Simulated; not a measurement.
**Run report: Mg$_{2}$O$_{5}$, single-point calculation**

Mg$_{2}$O$_{5}$ (7 atoms in the cell), computed with DFT PBE, scalar-relativistic, plane waves, PAW, spin-polarised.

The structure was made by a generator, so it may or may not be a known phase. Figures and captions count atoms from 1; the log counts them from 0 in places.

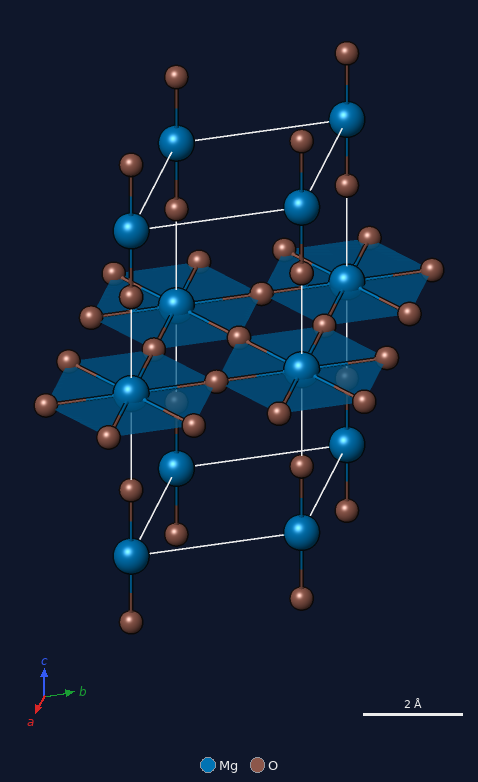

The input geometry (polyhedral view of the cell of the calculation, seen at an oblique angle; polyhedra are completed across the faces of the cell).

**Key numbers**

| quantity | value |
| --- | --- |
| outcome | converged |
| space group (tolerance 0.01 Å) | P6/mmm (191) |
| electrons treated | 50 |
| free energy | −6667.4057 eV |
| Fermi energy | 3.134 eV |
| gap on the k-point mesh | none (metallic) |
| net moment of the cell | 1.88 μB |
| integrated absolute moment | 2.01 μB |
| pressure | 49.81 GPa |
| largest force (length of the vector) | 10.160 eV/Å |
| hardware | 1 thread of Arm Neoverse N1, 24 GiB of memory available, shared host |
| wall time | 15 s |
| peak memory | 0.35 GiB |

**Remarks**

The cell is under a pressure of 50 GPa at this level, so it is not at its volume of zero pressure.

**Input file**
```yaml
crystal:
  lattice:
    - [3.58375651, 0.0, 0.0]
    - [-1.79187825, 3.10362418, 0.0]
    - [0.0, 0.0, 7.6941726]
  atoms:
    - { symbol: Mg, position: [0.0, 0.0, 0.0] }
    - { symbol: Mg, position: [0.0, 0.0, 0.5] }
    - { symbol: O, position: [0.5, 0.0, 0.5], spin: 1.0 }
    - { symbol: O, position: [0.0, 0.5, 0.5], spin: 1.0 }
    - { symbol: O, position: [0.5, 0.5, 0.5], spin: 1.0 }
    - { symbol: O, position: [0.0, 0.0, 0.20306568], spin: 1.0 }
    - { symbol: O, position: [0.0, 0.0, 0.79693432], spin: 1.0 }
basis:
  ecutwfc: 420
kpoints:
  mp_grid: { grid: [6, 6, 2] }
hamiltonian:
  xc: pbe
scf:
  occupations: { method: gaussian, width: 0.1 }
  lower_state_search: "off"
output:
  forces: true
  stress: true
  eigenvalues: true
  populations: true
magnetization:
  spin_polarized: true
```

Run as:
```bash
dft run input.yaml --threads 1 --pin off --max-ram 2048MiB --backend cpu --events-out ev --progress --plain --runs-dir out
```

**The program's output**
```
Engine: dft, aarch64-unknown-linux-gnu
Pseudopotentials: kind: paw
Pseudopotential: Mg, paw, valence charge 10, recommended cutoff 420 eV (normal), Mg.paw
Pseudopotential: O, paw, valence charge 6, recommended cutoff 420 eV (normal), O.paw
Functional definition: PBE
  parameter kappa = 0.804
  parameter beta = 0.06672455060314922
  exchange = pbe_x(kappa = kappa, mu = beta*pi^2/3)
  correlation = pbe_c(beta = beta)
Crystal: 7 atoms, lattice volume = 85.579 Å³
Basis set: ecut = 420 eV, 1663 PW (Γ), exchange–correlation on 48×48×108 points (8 copies of the dense FFT grid, shifted against one another)
Bands: 35, of which v1, the nominal top of the filled ones, is band 25 counted from 1 (24 counted from 0)
Symmetry: 24 space group operations
Space group: P6/mmm (ITA 191), of the structure as read, at distance tolerance 4.4e-5 Å
Magnetic group: BNS 191.233 (UNI 1463), of the structure as read, at distance tolerance 4.4e-5 Å
k-points: 14 of 72
Non-local potential: Mg, projectors of the file, l = 0: 3, l = 1: 2, l = 2: 1
Non-local potential: O, projectors of the file, l = 0: 2, l = 1: 2, l = 2: 1
PAW form: soft (Blöchl's): semilocal exchange-correlation on the pseudo side does not see the compensation charge
PAW one-centre angular grid: Mg, 110 points (default); XC on 64 Gauss nodes
PAW one-centre angular grid: O, 110 points (default); XC on 64 Gauss nodes
Initial density: superposition of atomic densities (chi_scale 0.1, normalization cell, long waves 38 % of neutral atoms (reshape's long-wave potential 1.38 eV rms, cloud 2.07 Å wide))
Starting moments: Σ|m| = 5 μB on 5 of 7 sites
Initial wavefunctions: pseudopotential atomic-orbital guess
Functional: x = pbe(κ = 0.804, μ = 0.2195149727645171), c = pbe(β = 0.06672455060314922)
SCF iter   1: F=—  HF=-6675.652890 eV  |F-HF|=—  |Δ(HF+E_count)|=         —  Δρ=1.06e-1 (↑8.73e-2 ↓1.06e-1)  dr2=4.09e1  dr2_m=2.14e0  M=1.550 μB ∫|m|=1.863 μB  β_m=0.30  ethr=3.10e-3  ⟨swp⟩=6.9  Hψ=4462  notcnv=0  defer=2
preconditioner: auto → Kerker (q_TF=auto, 2.495 Å⁻¹)  [metal: Δε(μ)=0.072 eV  Ē_g=15.016 eV  σ=0.100 eV  W_gap=0.39  n_scr=24 (ndim 8)  ℏωp=23.4 eV  f_vac=0.048  D(μ)=1.94/eV (n_scr^D=10)]
spin=Collinear: Kerker preconditioning applied to the charge; magnetization (m = ρ↑ − ρ↓) channel mixes plain (no charge-response kernel on spin).
SCF iter   2: F=—  HF=-6670.244581 eV  |F-HF|=—  |Δ(HF+E_count)|=    5.41e0  Δρ=6.16e-2 (↑5.94e-2 ↓6.16e-2)  dr2=2.22e1  dr2_m=9.45e-1  M=1.631 μB ∫|m|=1.939 μB  β_m=0.30  ethr=3.10e-3  ⟨swp⟩=2.8  Hψ=1883  notcnv=0  defer=119
preconditioner: auto → Resta (q_TF=auto, 2.495 Å⁻¹)  ε∞=3.5  [insulator: Δε(μ)=0.140 eV  Ē_g=14.753 eV  σ=0.100 eV  W_gap=0.63  n_scr=24 (ndim 8)  ℏωp=23.4 eV  f_vac=0.067  D(μ)=1.47/eV (n_scr^D=4)  ε∞_Penn≈3.5]
spin=Collinear: Resta preconditioning applied to the charge; magnetization (m = ρ↑ − ρ↓) channel mixes plain (no charge-response kernel on spin).
SCF iter   3: F=—  HF=-6673.330048 eV  |F-HF|=—  |Δ(HF+E_count)|=    3.09e0  Δρ=1.63e-1 (↑9.41e-2 ↓1.63e-1)  dr2=9.00e1  dr2_m=1.28e0  M=3.017 μB ∫|m|=3.088 μB  β_m=0.30  ethr=3.10e-3  ⟨swp⟩=3.1  Hψ=2125  notcnv=0  defer=142
SCF iter   4: F=—  HF=-6668.796386 eV  |F-HF|=—  |Δ(HF+E_count)|=    4.53e0  Δρ=6.04e-2 (↑4.52e-2 ↓6.04e-2)  dr2=1.81e1  dr2_m=7.19e-1  M=1.391 μB ∫|m|=1.649 μB  β_m=0.30  ethr=3.10e-3  ⟨swp⟩=2.9  Hψ=1932  notcnv=0  defer=104
SCF iter   5: F=—  HF=-6667.510057 eV  |F-HF|=—  |Δ(HF+E_count)|=    1.29e0  Δρ=6.27e-2 (↑8.87e-3 ↓6.27e-2)  dr2=5.91e0  dr2_m=9.05e-1  M=2.556 μB ∫|m|=2.629 μB  β_m=0.30  ethr=3.10e-3  ⟨swp⟩=2.6  Hψ=2048  notcnv=0  defer=131
SCF iter   6: F=—  HF=-6667.481291 eV  |F-HF|=—  |Δ(HF+E_count)|=   2.88e-2  Δρ=4.56e-2 (↑6.13e-3 ↓4.56e-2)  dr2=4.31e0  dr2_m=4.20e-1  M=2.553 μB ∫|m|=2.632 μB  β_m=0.30  ethr=3.10e-3  ⟨swp⟩=2.0  Hψ=1251  notcnv=0  defer=110
SCF iter   7: F=—  HF=-6667.458866 eV  |F-HF|=—  |Δ(HF+E_count)|=   2.24e-2  Δρ=3.01e-2 (↑1.54e-2 ↓3.01e-2)  dr2=2.98e0  dr2_m=1.49e-1  M=1.794 μB ∫|m|=1.948 μB  β_m=0.30  ethr=3.10e-3  ⟨swp⟩=2.0  Hψ=992  notcnv=0  defer=110
SCF iter   8: F=—  HF=-6667.407948 eV  |F-HF|=—  |Δ(HF+E_count)|=   5.09e-2  Δρ=1.54e-2 (↑1.29e-2 ↓1.54e-2)  dr2=1.27e0  dr2_m=3.41e-2  M=1.873 μB ∫|m|=1.995 μB  β_m=1.00  ethr=3.10e-3  ⟨swp⟩=1.0  Hψ=1204  notcnv=0  defer=110
SCF iter   9: F=—  HF=-6667.354233 eV  |F-HF|=—  |Δ(HF+E_count)|=   5.37e-2  Δρ=1.10e-2 (↑1.10e-2 ↓8.89e-3)  dr2=3.37e-2  dr2_m=7.24e-2  M=1.889 μB ∫|m|=1.986 μB  β_m=0.30  ethr=2.54e-3  ⟨swp⟩=1.0  Hψ=863  notcnv=0  defer=110
SCF iter  10: F=—  HF=-6667.371728 eV  |F-HF|=—  |Δ(HF+E_count)|=   1.75e-2  Δρ=9.60e-3 (↑8.47e-3 ↓9.60e-3)  dr2=2.39e-3  dr2_m=6.28e-2  M=1.889 μB ∫|m|=1.988 μB  β_m=0.30  ethr=6.75e-5  ⟨swp⟩=1.1  Hψ=1208  notcnv=0  defer=114
Mixer restart at iter 10: flushing history
spin-set hold released at iteration 10 (site moments contracting): the magnetisation degrees of freedom join the quasi-Newton model from the next iteration; the mixer history was flushed
SCF iter  11: F=—  HF=-6667.386828 eV  |F-HF|=—  |Δ(HF+E_count)|=   1.51e-2  Δρ=1.02e-2 (↑6.29e-3 ↓1.02e-2)  dr2=2.16e-2  dr2_m=5.25e-2  M=1.889 μB ∫|m|=1.990 μB  β_m=0.30  ethr=4.79e-6  ⟨swp⟩=2.1  Hψ=1322  notcnv=0  defer=114
SCF iter  12: F=—  HF=-6667.392579 eV  |F-HF|=—  |Δ(HF+E_count)|=   5.75e-3  Δρ=5.97e-3 (↑5.52e-3 ↓5.97e-3)  dr2=1.47e-3  dr2_m=2.51e-2  M=1.889 μB ∫|m|=1.992 μB  β_m=0.55  ethr=4.79e-6  ⟨swp⟩=2.0  Hψ=1174  notcnv=0  defer=114
SCF iter  13: F=—  HF=-6667.405296 eV  |F-HF|=—  |Δ(HF+E_count)|=   1.27e-2  Δρ=3.40e-3 (↑1.31e-3 ↓3.40e-3)  dr2=6.83e-3  dr2_m=4.25e-3  M=1.888 μB ∫|m|=2.002 μB  β_m=0.56  ethr=2.94e-6  ⟨swp⟩=2.0  Hψ=1362  notcnv=0  defer=114
SCF iter  14: F=—  HF=-6667.405996 eV  |F-HF|=—  |Δ(HF+E_count)|=   7.00e-4  Δρ=6.10e-4 (↑3.16e-4 ↓6.10e-4)  dr2=2.64e-4  dr2_m=1.53e-4  M=1.885 μB ∫|m|=2.004 μB  β_m=0.64  ethr=2.94e-6  ⟨swp⟩=2.0  Hψ=1387  notcnv=0  defer=114
SCF iter  15: F=—  HF=-6667.406045 eV  |F-HF|=—  |Δ(HF+E_count)|=   4.90e-5  Δρ=6.10e-5 (↑6.10e-5 ↓5.80e-5)  dr2=7.52e-6  dr2_m=1.35e-6  M=1.884 μB ∫|m|=2.005 μB  β_m=0.82  ethr=5.27e-7  ⟨swp⟩=1.9  Hψ=1101  notcnv=0  defer=114
SCF iter  16: F=—  HF=-6667.405740 eV  |F-HF|=—  |Δ(HF+E_count)|=   3.05e-4  Δρ=1.65e-5 (↑1.65e-5 ↓1.35e-5)  dr2=6.34e-7  dr2_m=6.82e-8  M=1.884 μB ∫|m|=2.006 μB  β_m=0.91  ethr=1.50e-8  ⟨swp⟩=2.0  Hψ=1521  notcnv=0  defer=114
SCF iter  17: F=-6667.405741 eV  HF=-6667.405741 eV  |F-HF|=2.35e-8  |Δ(HF+E_count)|=   5.96e-7  Δρ=4.23e-6 (↑2.89e-6 ↓4.23e-6)  dr2=5.12e-8  dr2_m=2.85e-9  M=1.884 μB ∫|m|=2.006 μB  ethr=2.00e-10  ⟨swp⟩=9.6  Hψ=5154  notcnv=0
SCF 1 converged in 17 iterations: F = -6667.405741 eV  dr2 = 5.12e-8
  greatest PAW one-centre occupation: 1.001 electrons in one spin orbital (limit 2), on the Mg atom at site 0 (counted from 0), in its partial waves of l = 1
```

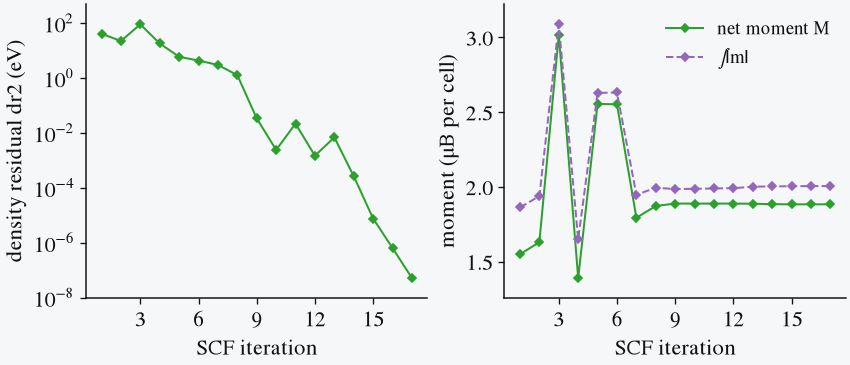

Convergence of the self-consistent field: density residual dr2 and magnetic moment against the SCF iteration. The residual falls unevenly and jumps up by a factor of two or more 3 times on the way down. The net moment goes from 1.6 to 1.9 μB per cell, with excursions between 1.4 and 3.0 on the way.

```
SCF converged after 17 iterations
Magnetization: 1.8843 μB (25.9422 up, 24.0578 down)
Absolute magnetization: 2.0062 μB (∫|ρ↑−ρ↓|, with the PAW one-centre terms)
Spin contamination: 0.0150 ħ² per cell (⟨S²⟩ above its minimum at these occupations)
Per-site moments (μB) at R_I (Å): [(0.0025659019845009844, 0.6444992363107518), (0.0012113036658299343, 0.7391497803497015), (0.15206247666850883, 0.7391497803497015), (0.1520624766685088, 0.7391497803497015), (0.1520624766685088, 0.7391497803497015), (0.49398311241662946, 0.6444992363107518), (0.4939831124166297, 0.644499236310752)]
Free energy (F): -6667.405741 eV
Harris-Foulkes:  -6667.405741 eV  (|F-HF|=2.35e-8)
Internal energy: -6667.379228 eV  (E = F + TS)
E sigma→0 (E₀):  -6667.392485 eV
Entropy (-TS):   -0.026512 eV (-3.787 meV/atom)
Fermi energy:    3.134145 eV
--- Per-component energies (eV) ---
  E_band       = -840.132952
  E_kinetic    = 1037.851527
  E_local      = -6772.548786  (includes V_loc(G=0)·N_el)
  E_nonlocal   = 437.399348
  E_hartree    = 2611.526079
  E_xc         = -429.435008
  E_vxc        = -548.795404  (∫ρ·V_xc dr)
  E_paw        = -1366.159548  (= ΣΔE_a)
  E_vpaw       = -217.103485  (= ΣTr[D̂ρ^β])
  E_aug_tail   = 0.012012  (compensation charges beyond the density's cutoff)
  E_ewald      = -2186.024852
  E_smearing   = -0.026512  (= −TS)
  E_closure    = 0.000000  (closes the sum)
  Σ components = -6667.405741   (vs F -6667.405741, Δ=0.00e0)
--- Forces (eV/Å), atoms counted from 1 ---
  atom   1  Mg    -0.00000000     0.00000000     0.00000000
  atom   2  Mg    -0.00000000     0.00000000     0.00000000
  atom   3  O     -0.00000000     0.00000000     0.00000000
  atom   4  O     -0.00000000    -0.00000000     0.00000000
  atom   5  O     -0.00000000    -0.00000000     0.00000000
  atom   6  O      0.00000000     0.00000000    10.16002437
  atom   7  O     -0.00000000    -0.00000000   -10.16002437
  max |Σ_I F_I| component: 1.38e-25 eV/Å
--- Stress (GPa, compression-positive) ---
       47.798869      -0.000000      -0.000000
       -0.000000      47.798869      -0.000000
       -0.000000       0.000000      53.834610
  P = ⅓ Tr σ = 49.8108 GPa (498.108 kbar)
--- Band table (eV; the first three rows and the last of 28) ---
  k-point 0 ↑: bands = ["-69.2476", "-68.9487", "-36.1240", "-36.0196", "-36.0196", "-35.8418", "-35.8418", "-35.5920", "-20.0082", "-13.3473", "-12.8372", "-12.5625", "-12.5625", "-7.0995", "-3.8740", "-3.8740", "-2.7258", "0.6723", "2.0869", "2.0869", "2.1300", "2.1300", "2.2885", "2.5212", "2.5212", "5.0324", "5.3352", "7.3816", "7.3816", "11.5481", "13.1637", "16.4097", "16.4097", "16.6800", "18.2553"]
  k-point 1 ↑: bands = ["-69.2476", "-68.9487", "-36.1240", "-36.0196", "-36.0196", "-35.8418", "-35.8418", "-35.5920", "-20.0080", "-13.3667", "-12.8149", "-12.5625", "-12.5625", "-7.0994", "-3.8738", "-3.8738", "-2.7868", "1.0966", "1.8162", "2.0950", "2.0950", "2.1225", "2.1225", "2.5218", "2.5218", "5.0329", "5.5307", "7.3819", "7.3819", "10.7342", "15.1403", "15.5195", "16.4432", "16.4432", "18.0026"]
  k-point 2 ↑: bands = ["-69.2475", "-68.9486", "-36.1237", "-36.0212", "-36.0200", "-35.8526", "-35.8441", "-35.5914", "-19.7056", "-13.6013", "-13.3137", "-12.8059", "-12.6340", "-6.0066", "-3.7621", "-3.3326", "-2.5073", "0.7870", "1.7089", "1.7469", "1.9501", "2.0722", "2.2201", "2.3239", "2.5672", "4.3872", "5.9325", "6.4961", "7.1895", "12.1386", "13.3214", "13.9930", "15.8629", "17.1255", "17.9310"]
  k-point 13 ↓: bands = ["-69.2453", "-68.9493", "-36.1049", "-36.0234", "-36.0234", "-35.8675", "-35.8675", "-35.5937", "-16.9738", "-16.9738", "-13.1730", "-12.1401", "-11.5816", "-2.0369", "-2.0369", "-1.7243", "-0.3028", "-0.3028", "1.2648", "2.5152", "2.5152", "2.6404", "2.6404", "2.6437", "2.9921", "3.2483", "3.2483", "5.2737", "9.4905", "9.4905", "12.4022", "15.4805", "15.4805", "17.3690", "17.5694"]
--- Löwdin populations: 7 sites ---
  site symbol       q [e]    m [muB]
     0     Mg      8.3656    -0.0368
     1     Mg      8.3362    -0.0083
     2      O      6.3584     0.1697
     3      O      6.3584     0.1697
     4      O      6.3584     0.1697
     5      O      6.9651     0.7277
     6      O      6.9651     0.7277
  spilling = 0.005858 (of n_electrons = 50.000000)
```

**File populations.tsv**
```
# site	symbol	l	j	q_up	q_dn
# orbitals = lowdin
# n_electrons = 50.000000
# spilling = 0.005858
0	Mg	0_2S	-	0.998671	0.998582
0	Mg	0_3S	-	0.166180	0.203504
0	Mg	1_2P	-	2.999539	2.999084
1	Mg	0_2S	-	0.998422	0.998364
1	Mg	0_3S	-	0.165978	0.174477
1	Mg	1_2P	-	2.999536	2.999439
2	O	0_2S	-	0.950302	0.944641
2	O	1_2P	-	2.313750	2.149718
3	O	0_2S	-	0.950302	0.944641
3	O	1_2P	-	2.313750	2.149718
4	O	0_2S	-	0.950302	0.944641
4	O	1_2P	-	2.313750	2.149718
5	O	0_2S	-	0.952422	0.949360
5	O	1_2P	-	2.893934	2.169336
6	O	0_2S	-	0.952422	0.949360
6	O	1_2P	-	2.893934	2.169336
```

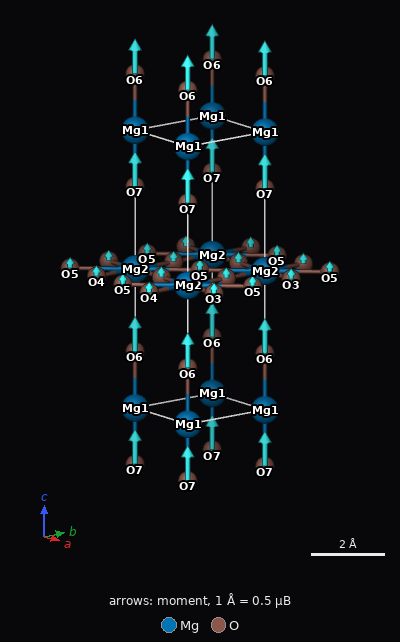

Magnetic moments of the sites as teal arrows (ball-and-stick view of the cell of the calculation, seen slightly off an axis; bonded neighbours outside the cell are drawn too; atoms are numbered from 1 in the order of the input); small moments hardly show. The run is collinear, so the axis drawn is arbitrary. Site moments: O6, O7 (0.49 μB); O3, O4, O5 (0.15 μB). They are counted near the atoms and needn't add up to the moment of the cell.

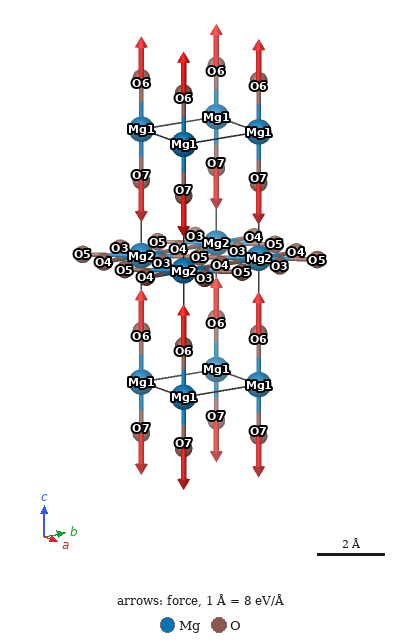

Forces on the atoms as red arrows (ball-and-stick view of the cell of the calculation, seen slightly off an axis; bonded neighbours outside the cell are drawn too; atoms are numbered from 1 in the order of the input). The largest act on O6, O7 (10.16 eV/Å). The geometry is not a stationary point of this energy.
